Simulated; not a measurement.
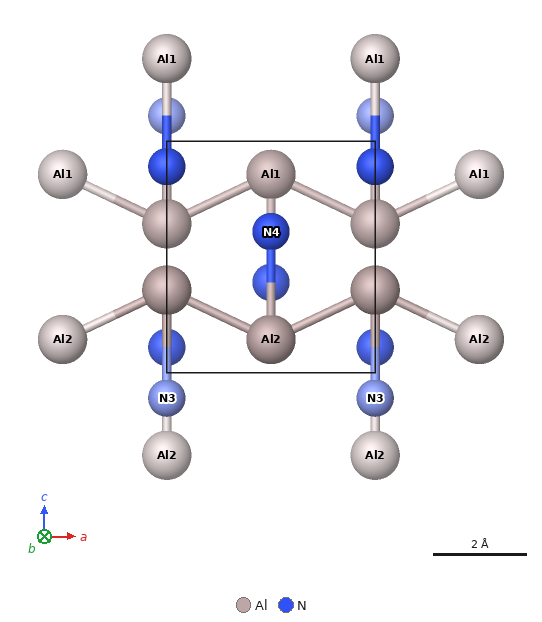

**Figure 1.** The structure (ball-and-stick view of the cell 2 times as large as that of the calculation, set on its symmetry axes, along the b axis; neighbours outside the cell are drawn fainter; atoms are numbered from 1 in the order of the input).

**What a change does: single-point calculation on AlN**

System: AlN (Imma, 4 atoms in the cell).
Method of run 1: DFT PBE, scalar-relativistic, plane waves, PAW, spin-polarised.

The structure was made by a generator, so it may or may not be a known phase. Text and figures count atoms from 1; the logs count them from 0 in places.

### Input file, run 1
```yaml
crystal:
  lattice:
    - [-2.257188, 2.28911462, 2.50755311]
    - [2.257188, -2.28911462, 2.50755311]
    - [2.257188, 2.28911462, -2.50755311]
  atoms:
    - { symbol: Al, position: [0.60655819, 0.35655819, 0.25] }
    - { symbol: Al, position: [0.39344181, 0.64344181, 0.75] }
    - { symbol: "N", position: [0.14038732, 0.89038732, 0.25], spin: 1.0 }
    - { symbol: "N", position: [0.85961268, 0.10961268, 0.75], spin: 1.0 }
basis:
  ecutwfc: 420
kpoints:
  mp_grid: { grid: [6, 6, 6] }
hamiltonian:
  xc: pbe
scf:
  occupations: { method: gaussian, width: 0.1 }
  lower_state_search: "off"
output:
  forces: true
  stress: true
  eigenvalues: true
  populations: true
magnetization:
  spin_polarized: true
```

Command:
```bash
dft run input.yaml --threads 1 --pin off --max-ram 2048MiB --backend cpu --events-out ev --progress --plain --runs-dir out
```

Hardware: 1 thread of Arm Neoverse V2, 24 GiB of memory available, shared host.

### Output, shortened to warnings, some set-up lines, iterations and results (run 1)
```
WARN: the starting moments were not kept: the SCF closed with an absolute magnetisation of 5.2e-6 μB, where they sum to 2 μB in size (2 sites). That is at most 0.1 of that sum. Measured as dr2_m measures the in/out step, that magnetisation stands 2.4e-12 eV from none, at or under the dr2_threshold of 1.0e-7 eV: it is no larger than a step whose dr2_m would equal this threshold. The system may …
Basis set: ecut = 420 eV, 1029 PW (Γ), exchange–correlation on 60×60×60 points (8 copies of the dense FFT grid, shifted against one another)
Symmetry: 8 space group operations
k-points: 46 of 216
Initial density: superposition of atomic densities (chi_scale 0.1, normalization cell, long waves kept (reshape's long-wave potential 0.01 eV rms))
[...]
SCF iter   1: F=—  HF=-1836.648900 eV  |F-HF|=—  |Δ(HF+E_count)|=         —  Δρ=2.80e-2 (↑2.38e-2 ↓2.80e-2)  dr2=4.74e-1  dr2_m=2.46e-1  M=0.741 μB ∫|m|=1.134 μB  β_m=0.30  …
SCF iter   2: F=—  HF=-1836.718540 eV  |F-HF|=—  |Δ(HF+E_count)|=   6.96e-2  Δρ=2.16e-2 (↑2.16e-2 ↓2.10e-2)  dr2=2.36e-1  dr2_m=1.69e-1  M=0.638 μB ∫|m|=1.029 μB  β_m=0.30  …
SCF iter   3: F=—  HF=-1836.735726 eV  |F-HF|=—  |Δ(HF+E_count)|=   1.72e-2  Δρ=1.79e-2 (↑1.79e-2 ↓1.35e-2)  dr2=3.29e-2  dr2_m=1.10e-1  M=0.573 μB ∫|m|=0.944 μB  β_m=0.30  …
SCF iter   4: F=—  HF=-1836.762727 eV  |F-HF|=—  |Δ(HF+E_count)|=   2.70e-2  Δρ=1.31e-2 (↑1.22e-2 ↓1.31e-2)  dr2=2.20e-3  dr2_m=7.58e-2  M=0.504 μB ∫|m|=0.861 μB  β_m=0.30  …
SCF iter   5: F=—  HF=-1836.787452 eV  |F-HF|=—  |Δ(HF+E_count)|=   2.47e-2  Δρ=1.09e-2 (↑1.08e-2 ↓1.09e-2)  dr2=5.78e-4  dr2_m=5.61e-2  M=0.442 μB ∫|m|=0.783 μB  β_m=0.30  …
[... 10 lines ...]
SCF iter  16: F=—  HF=-1836.858384 eV  |F-HF|=—  |Δ(HF+E_count)|=   5.94e-6  Δρ=4.33e-5 (↑4.33e-5 ↓2.99e-5)  dr2=1.50e-7  dr2_m=6.21e-7  M=-0.002 μB ∫|m|=0.004 μB  β_m=0.99  …
SCF iter  17: F=-1836.858385 eV  HF=-1836.858385 eV  |F-HF|=5.27e-8  |Δ(HF+E_count)|=   1.11e-6  Δρ=1.43e-5 (↑1.23e-5 ↓1.43e-5)  dr2=6.99e-9  dr2_m=8.22e-8  M=-0.001 μB …
SCF iter  18: F=-1836.858385 eV  HF=-1836.858385 eV  |F-HF|=3.51e-9  |Δ(HF+E_count)|=   1.66e-7  Δρ=4.26e-6 (↑4.26e-6 ↓2.14e-6)  dr2=7.80e-9  dr2_m=3.08e-9  M=0.000 μB …
SCF iter  19: F=-1836.858385 eV  HF=-1836.858385 eV  |F-HF|=1.27e-11  |Δ(HF+E_count)|=   3.97e-9  Δρ=3.68e-7 (↑3.68e-7 ↓3.13e-7)  dr2=1.35e-10  dr2_m=1.34e-11  M=0.000 μB …
SCF 1 converged in 19 iterations: F = -1836.858385 eV  dr2 = 1.35e-10
SCF converged after 19 iterations
Magnetization: 0.0000 μB (8.0000 up, 8.0000 down)
Absolute magnetization: 0.0000 μB (∫|ρ↑−ρ↓|, with the PAW one-centre terms)
Spin contamination: 0.0000 ħ² per cell (⟨S²⟩ above its minimum at these occupations)
Per-site moments (μB) at R_I (Å): [(6.00006566912508e-8, 0.9643822772594223), (6.000065669322041e-8, 0.9643822772594223), (-5.115623042021673e-7, 0.9643822772594223), (-5.115623041751447e-7, 0.9643822772594223)]
Free energy (F): -1836.858385 eV
Harris-Foulkes:  -1836.858385 eV  (|F-HF|=1.27e-11)
Internal energy: -1836.849697 eV  (E = F + TS)
E sigma→0 (E₀):  -1836.854041 eV
Entropy (-TS):   -0.008688 eV (-2.172 meV/atom)
Fermi energy:    6.555072 eV
--- Per-component energies (eV) ---
  E_band       = 15.403375
  E_kinetic    = 283.379860
  E_local      = -410.162722  (includes V_loc(G=0)·N_el)
  E_nonlocal   = 113.453373
  E_hartree    = 135.899539
  E_xc         = -193.173752
  E_vxc        = -202.051202  (∫ρ·V_xc dr)
  E_paw        = -1185.140488  (= ΣΔE_a)
  E_vpaw       = -41.015288  (= ΣTr[D̂ρ^β])
  E_aug_tail   = 0.000153  (compensation charges beyond the density's cutoff)
  E_ewald      = -581.105661
  E_smearing   = -0.008688  (= −TS)
  E_closure    = 0.000000  (closes the sum)
  Σ components = -1836.858385   (vs F -1836.858385, Δ=0.00e0)
--- Forces (eV/Å), atoms counted from 1 ---
  atom   1  Al     0.00000000     0.00000000     0.02100427
  atom   2  Al     0.00000000     0.00000000    -0.02100427
  atom   3  N      0.00000000     0.00000000     0.76916977
  atom   4  N      0.00000000     0.00000000    -0.76916977
  max |Σ_I F_I| component: 2.22e-16 eV/Å
--- Stress (GPa, compression-positive) ---
       -0.805191       0.000000       0.000000
        0.000000      -6.154155       0.000000
        0.000000       0.000000     -39.096292
  P = ⅓ Tr σ = -15.3519 GPa (-153.519 kbar)
--- Löwdin populations: 4 sites ---
  site symbol       q [e]    m [muB]
     0     Al      2.4570     0.0000
     1     Al      2.4570     0.0000
     2      N      5.4704    -0.0000
     3      N      5.4704    -0.0000
  spilling = 0.009082 (of n_electrons = 16.000000)
```

For run 2 the input was changed thus:
```diff
-    - { symbol: "N", position: [0.14038732, 0.89038732, 0.25], spin: 1.0 }
-    - { symbol: "N", position: [0.85961268, 0.10961268, 0.75], spin: 1.0 }
+    - { symbol: "N", position: [0.14038732, 0.89038732, 0.25] }
+    - { symbol: "N", position: [0.85961268, 0.10961268, 0.75] }
-  populations: true
-magnetization:
-  spin_polarized: true
```

Predict how the results change.

The energy is the same within 0.01 meV per atom. The SCF takes 6 iterations against 19. The two runs start from different initial densities, which also moves the count.

### Output, shortened to warnings, some set-up lines, iterations and results (run 2)
```
Basis set: ecut = 420 eV, 1029 PW (Γ), exchange–correlation on 60×60×60 points (8 copies of the dense FFT grid, shifted against one another)
Symmetry: 8 space group operations
k-points: 46 of 216
Initial density: superposition of atomic densities (neutral atoms: chi_scale 0, normalization atom), corrected by the library's trained network
[...]
SCF iter   1: F=—  HF=-1836.859652 eV  |F-HF|=—  |Δ(HF+E_count)|=         —  Δρ=3.31e-3  dr2=3.52e-3  ethr=1.77e-3  ⟨swp⟩=5.0  Hψ=3411  notcnv=0
SCF iter   2: F=—  HF=-1836.858338 eV  |F-HF|=—  |Δ(HF+E_count)|=   1.31e-3  Δρ=1.30e-3  dr2=4.19e-4  ethr=2.20e-5  ⟨swp⟩=1.4  Hψ=967  notcnv=0
SCF iter   3: F=—  HF=-1836.858394 eV  |F-HF|=—  |Δ(HF+E_count)|=   5.51e-5  Δρ=1.76e-4  dr2=1.32e-5  ethr=2.62e-6  ⟨swp⟩=2.0  Hψ=896  notcnv=0
SCF iter   4: F=—  HF=-1836.858385 eV  |F-HF|=—  |Δ(HF+E_count)|=   8.10e-6  Δρ=6.41e-5  dr2=1.77e-6  ethr=8.23e-8  ⟨swp⟩=2.1  Hψ=841  notcnv=0
SCF iter   5: F=-1836.858385 eV  HF=-1836.858385 eV  |F-HF|=9.17e-9  |Δ(HF+E_count)|=   1.61e-7  Δρ=8.05e-6  dr2=1.97e-8  ethr=1.11e-8  ⟨swp⟩=2.7  Hψ=898  notcnv=0
SCF iter   6: F=-1836.858385 eV  HF=-1836.858385 eV  |F-HF|=3.49e-10  |Δ(HF+E_count)|=   1.20e-8  Δρ=1.66e-6  dr2=5.90e-10  ethr=1.23e-10  ⟨swp⟩=1.3  Hψ=1697  notcnv=0
SCF 1 converged in 6 iterations: F = -1836.858385 eV  dr2 = 5.90e-10
SCF converged after 6 iterations
Free energy (F): -1836.858385 eV
Harris-Foulkes:  -1836.858385 eV  (|F-HF|=3.49e-10)
Internal energy: -1836.849697 eV  (E = F + TS)
E sigma→0 (E₀):  -1836.854041 eV
Entropy (-TS):   -0.008688 eV (-2.172 meV/atom)
Fermi energy:    6.555067 eV
--- Per-component energies (eV) ---
  E_band       = 15.403315
  E_kinetic    = 283.380007
  E_local      = -410.163099  (includes V_loc(G=0)·N_el)
  E_nonlocal   = 113.453394
  E_hartree    = 135.899791
  E_xc         = -193.173777
  E_vxc        = -202.051235  (∫ρ·V_xc dr)
  E_paw        = -1185.140504  (= ΣΔE_a)
  E_vpaw       = -41.015298  (= ΣTr[D̂ρ^β])
  E_aug_tail   = 0.000153  (compensation charges beyond the density's cutoff)
  E_ewald      = -581.105661
  E_smearing   = -0.008688  (= −TS)
  E_closure    = -0.000000  (closes the sum)
  Σ components = -1836.858385   (vs F -1836.858385, Δ=0.00e0)
--- Forces (eV/Å), atoms counted from 1 ---
  atom   1  Al     0.00000000     0.00000000     0.02100080
  atom   2  Al     0.00000000     0.00000000    -0.02100080
  atom   3  N      0.00000000     0.00000000     0.76917542
  atom   4  N      0.00000000     0.00000000    -0.76917542
  max |Σ_I F_I| component: 0.00e0 eV/Å
--- Stress (GPa, compression-positive) ---
       -0.805236       0.000000       0.000000
        0.000000      -6.154125       0.000000
        0.000000       0.000000     -39.096333
  P = ⅓ Tr σ = -15.3519 GPa (-153.519 kbar)
```

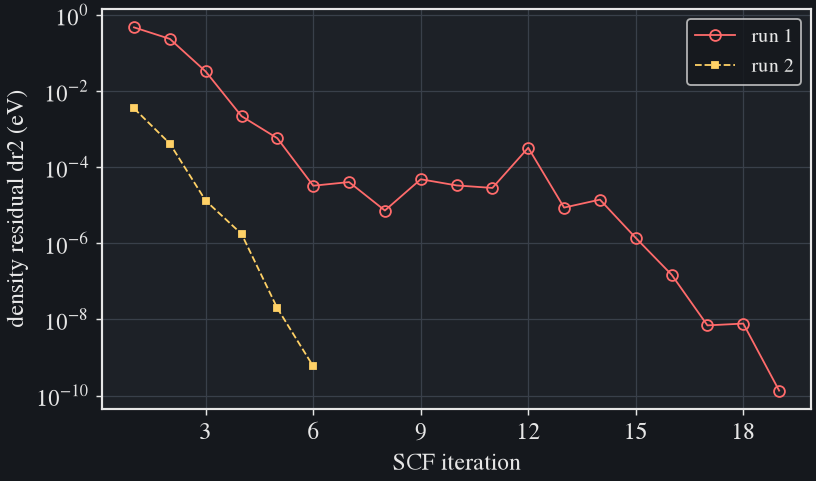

**Figure 2.** Convergence of the two runs: density residual dr2 against the SCF iteration. Run 1 takes 19 iterations in all, and run 2 takes 6.

### The two runs side by side

| quantity | run 1 | run 2 |
| --- | --- | --- |
| outcome | converged | converged |
| free energy per atom (eV) | −459.2146 | −459.2146 |
| energy per atom, smearing taken to zero (eV) | −459.2135 | −459.2135 |
| gap on the mesh (eV) | 0.00 | 0.00 |
| net moment of the cell (μB) | 0.00 | – |
| absolute moment of the cell (μB) | 0.00 | – |
| pressure (GPa) | −15.35 | −15.35 |
| largest force (eV/Å) | 0.769 | 0.769 |
| SCF iterations | 19 | 6 |
| irreducible k-points | 46 | 46 |
| plane waves at Γ | 1029 | 1029 |
| wall time (shared host) | 6.3 s | 1.3 s |

For run 1: Warnings: starting moments were lost or changed.
